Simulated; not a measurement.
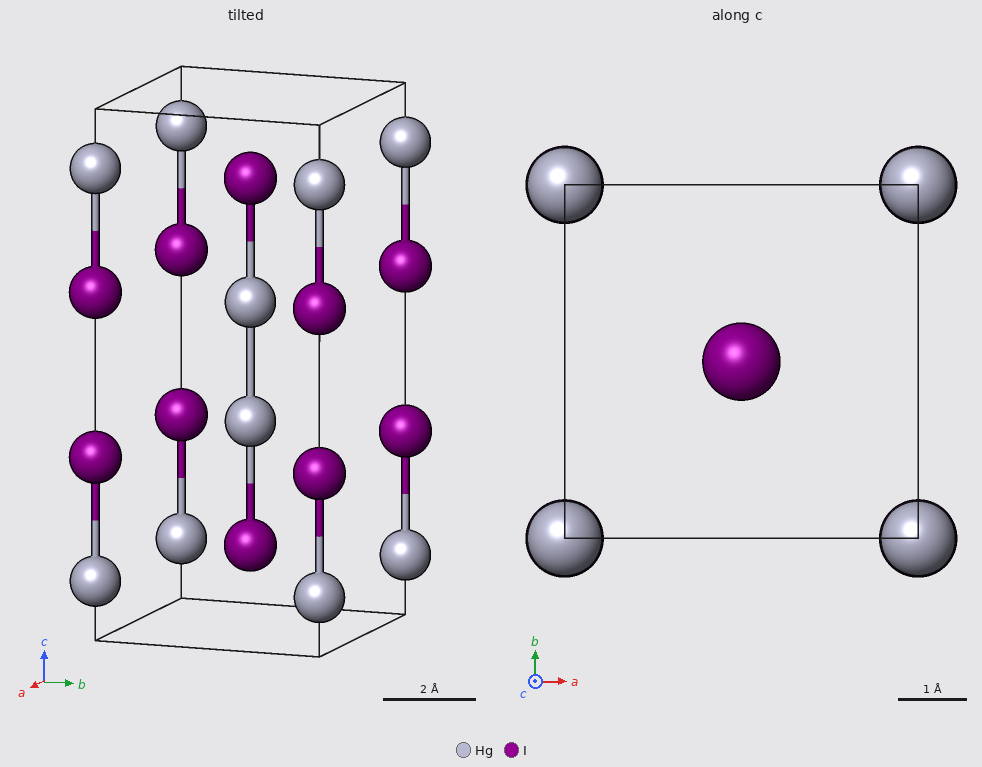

A ball-and-stick rendering, viewed slightly off an axis and along the c axis. Thin lines show the conventional unit cell, with boundary atoms drawn in all their periodic places. Cell: a = 5.24 Å, b = 5.24 Å, c = 11.82 Å, α = 90.00°, β = 90.00°, γ = 90.00°.

It goes back to a structure based on an entry of the Crystallography Open Database. Earlier steps of the study, as a rule a relaxation of our own, may have changed the cell and positions, so they can lie some per cent off the listed ones. It was run through an electronic-structure code as a DFT input.

Q: What structure is drawn here?

A: The formula is HgI. Space group: I4/mmm (No. 139). Lattice: body-centred tetragonal. It has 8 atoms to the cell (4 Hg, 4 I). About every Hg there is one I and one Hg in a linear arrangement (about 2.8 Å to I, 2.6 Å to Hg). Each I atom has one Hg at about 2.8 Å around it. The bonds build separate Hg2I2 groups.

Method used: unnamed code, DFT PBE, scalar-relativistic, plane waves, PAW. It ran with an energy cutoff of 420 eV, k-points about 0.21 Å⁻¹ apart, Gaussian smearing of 0.02 eV, no spin polarisation.

Q: What is the band gap, if any?

A: A semiconductor at this level, with a gap of 1.75 eV, indirect.

Q: How charged are the atoms, by the Bader scheme?

A: Hg +0.30 e; I -0.30 e.

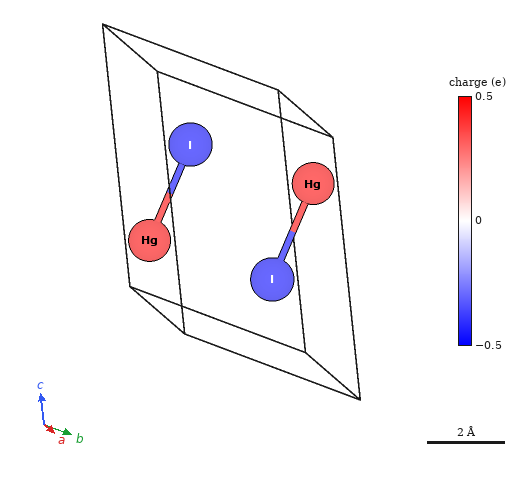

The atoms coloured by those charges. The run's cell of 4 atoms is drawn in a reduced setting, so axes and origin can differ from the first picture.

Q: Do the forces and the stress vanish for this geometry?

A: Yes. The largest force is 0.01 eV/Å. The pressure is 0.0 GPa, close to zero.

Cost: the PBE single point behind this (4 atoms in its input) took 3.5 min of wall time on one thread of Intel Xeon at 2.5 GHz (Skylake/Cascade Lake), with a peak memory of 0.97 GiB. Command: `dft run input.yaml --threads 1 --pin off --max-ram 2560MiB --backend cpu --events-out ev --progress --plain --runs-dir out`. The host was shared with other jobs. The program was a development build.
